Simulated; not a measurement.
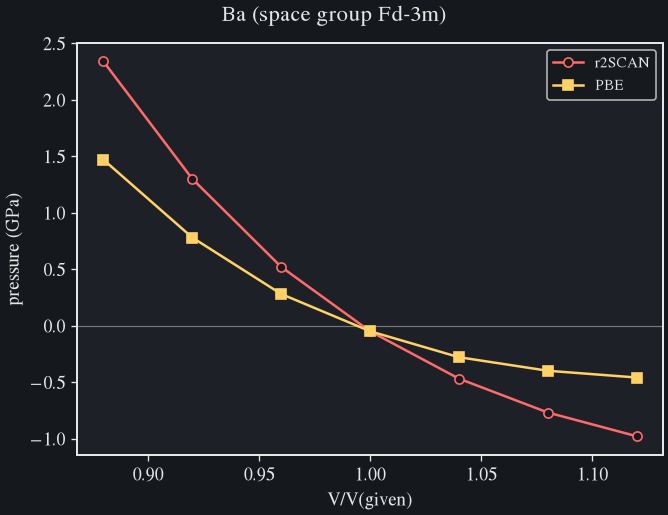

**Figure.** Pressure against V/V(given), with one curve for each functional, for Ba (space group Fd-3m).

Settings that differ: r2SCAN: wave cutoff 500 eV; PBE: wave cutoff 420 eV; V(given) differs: r2SCAN 54.53 Å³/atom, PBE 57.39 Å³/atom.

The fitted equilibrium volumes, smallest first, are r2SCAN 54.13, PBE 56.31 Å³/atom. The fitted bulk moduli, smallest first, are PBE 8.7, r2SCAN 13.0 GPa. For r2SCAN, the pressure falls from 2.34 GPa at V/V(given) 0.88 to −0.98 GPa at 1.12, and changes sign near 1.00. For PBE, the pressure falls from 1.47 GPa at V/V(given) 0.88 to −0.46 GPa at 1.12, and changes sign near 0.99.

Method: plane-wave DFT, scalar-relativistic PAW made under PBE with cores redone for the functional, no dispersion; the given relaxed cell is scaled uniformly, energy at zero smearing counts from the unscaled cell, pressure at the given Fermi-Dirac smearing is positive in compression. All runs: no spin polarisation.

smearing width 0.1 eV; k mesh 8×8×8.

Wall times with 2 atoms in the input: PBE equation of state (7 runs), 3.2 to 6.1 s each; r2SCAN equation of state (7 runs), 9.2 to 18 s each. They ran on one thread of Intel Xeon Platinum 8259CL (Skylake/Cascade Lake). This isn't a like-for-like benchmark. The hosts were shared, so the times are rough. The program was a development build.
